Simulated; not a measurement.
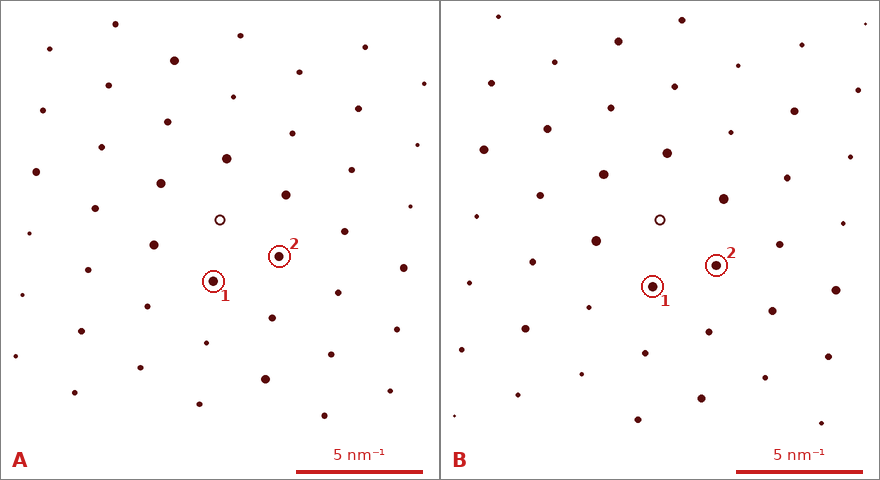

Kinematic electron diffraction patterns (120 kV, B = 0.5 Å², same scale) along [111] of the run's own cell, for the start and the end of one relaxation of PtO2F6 with the program, DFT, PAW plane waves, r2scan. k mesh 4×4×4. The start is a generated model structure, and the relaxation ends in the nearest stationary point of its symmetry, not necessarily the ground state. Spot 1 is -1 1 0 and spot 2 is -1 0 1 in both.

Start structure:

```
F Pt O
1.0
     4.85358    0.00000    0.00000
    -1.02019    4.77015    0.00000
    -0.05935   -1.00134    4.81770
F Pt O
6 1 2
Cartesian
  -0.4171 2.9789 3.2731
  4.1912 0.7899 1.5446
  0.4994 4.3436 0.9761
  3.2747 -0.5747 3.8416
  0.7252 0.6242 4.3846
  3.0489 3.1446 0.4331
  0.0000 0.0000 0.0000
  2.1480 1.4854 2.6671
  1.6261 2.2834 2.1506
```

Question: Which pattern belongs to the start structure, and which to the relaxed one?

Answer: B is the start: its cell gives d(1) = 3.756 Å, d(2) = 3.476 Å and an angle of 57.3°. A is the relaxed structure, with d(1) = 4.070 Å (+8.4 %), d(2) = 3.625 Å (+4.3 %) and 64.6°.

Question: Name reflections whose intensity changes strongly on relaxation.

Answer: 2 -3 1 goes from 3 to 12 % of the strongest spot; 2 -2 0 goes from 18 to 5 % of the strongest spot; 1 -2 1 goes from 4.6 to 13 % of the strongest spot.

Question: What did the relaxation do to the structure and the energy?

Answer: The volume changed by +4.0 % to 12.89 Å³ an atom; with the mean shift removed, the atoms moved by up to 0.36 Å relative to the cell; the space group stayed P-1 (No. 2); the free energy fell by 47 meV an atom. Relaxed cell: a = 5.096 Å, b = 4.825 Å, c = 5.085 Å, α = 95.54°, β = 92.91°, γ = 110.60°.

The run behind this (9 atoms in its input) took 4.5 min (wall time) on 2 threads of Arm Neoverse V2, with a peak memory of 0.71 GiB. Command: `dft run input.yaml --threads 2 --pin off --max-ram 2560MiB --backend cpu --events-out ev --progress --plain --runs-dir out`. The host was shared, and the program was a development build.
